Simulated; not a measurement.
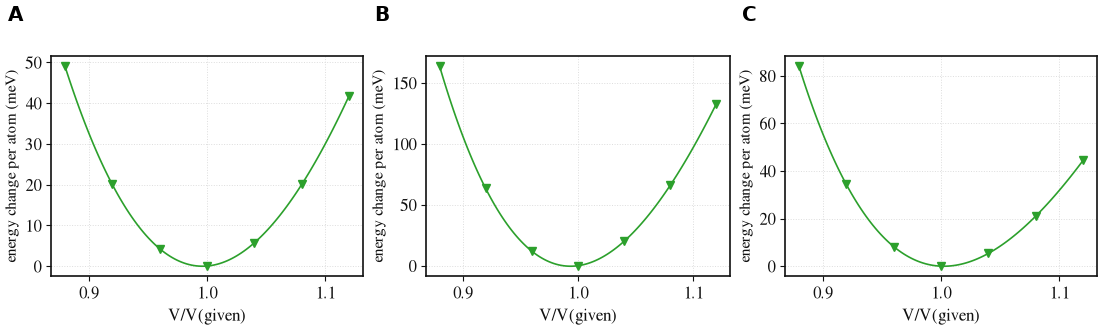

Each panel shows the energy change per atom against V/V(given) for one of these solids: Au, Fd-3m (No. 227), 30.3 Å³/atom; La, Im-3m (No. 229), 39.4 Å³/atom; Mo, Pm-3m (No. 221), 17.9 Å³/atom.

How it was computed, with an electronic-structure code: plane-wave DFT, scalar-relativistic PAW made under PBE with cores redone for the functional, no dispersion; the given relaxed cell is scaled uniformly, energy at zero smearing counts from the unscaled cell, pressure at the given Fermi-Dirac smearing is positive in compression. Level: revPBE, no spin polarisation.

Question: Match the panels to the solids.

Answer: A is La (energy change per atom from 0.00 meV to 49.06 meV, V0 39.22 Å³/atom, B0 25.5 GPa); B is Mo (energy change per atom from 0 meV to 164 meV, V0 17.74 Å³/atom, B0 184 GPa); C is Au (energy change per atom from 0.00 meV to 84.05 meV, V0 30.33 Å³/atom, B0 44.1 GPa).

Run times: 21 timed runs behind this (revPBE equation of state) needed 0.68 to 5.2 s of wall time each (median 0.88 s), on 2 threads (processor not recorded). The program was a development build.
